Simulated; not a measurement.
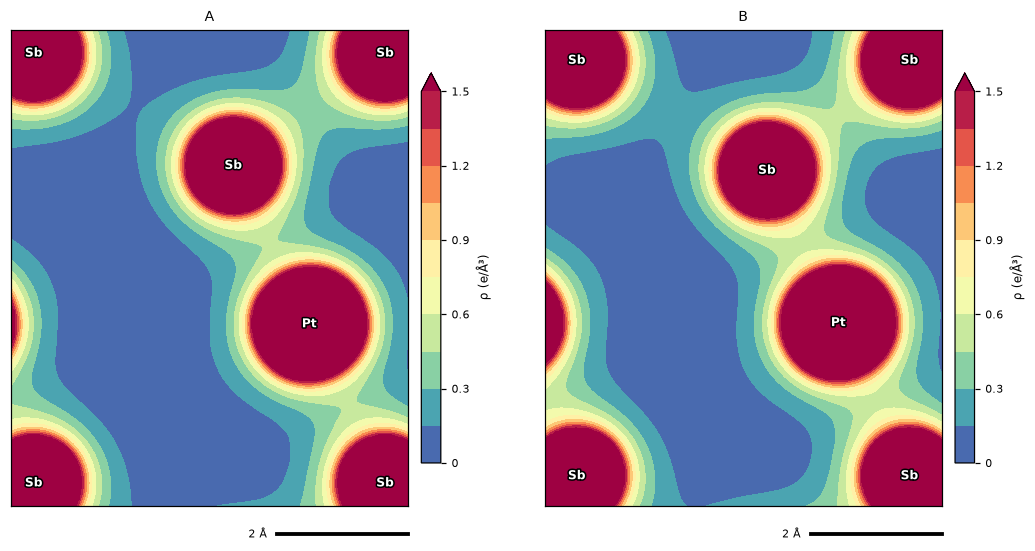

Sb$_{2}$Pt. The valence charge density (pseudo) of two cells that differ in size and shape, on the (001) plane of each (indices in the axes of the calculation cell), at one length scale and on one colour scale; one has 21.5 and the other 24.4 Å³ an atom.

Computed with an electronic-structure code, DFT PBE, scalar-relativistic, plane waves, PAW.

The density is the valence pseudo-density of a PAW calculation; it isn't the true density close to the nuclei.

**Which panel shows the smaller cell, and what does the compression change?**

Panel B is the smaller cell, by 12 % in volume. From the larger cell to the smaller, the shortest Sb–Sb contact goes from 2.88 to 2.75 Å, and the density at its midpoint from 0.38 to 0.46 e/Å³; Sb–Pt goes from 2.69 to 2.57 Å, and the density at its midpoint from 0.46 to 0.55 e/Å³; the pressure goes from 0.0 to 18 GPa.

Wall times with 6 atoms in the input: PBE fixed-volume relaxation, 2.3 min; PBE single point, 2.9 min. They ran on one thread of Arm Neoverse V2. Each time covers all that its run computed. The hosts were shared with other jobs. The program was a development build.
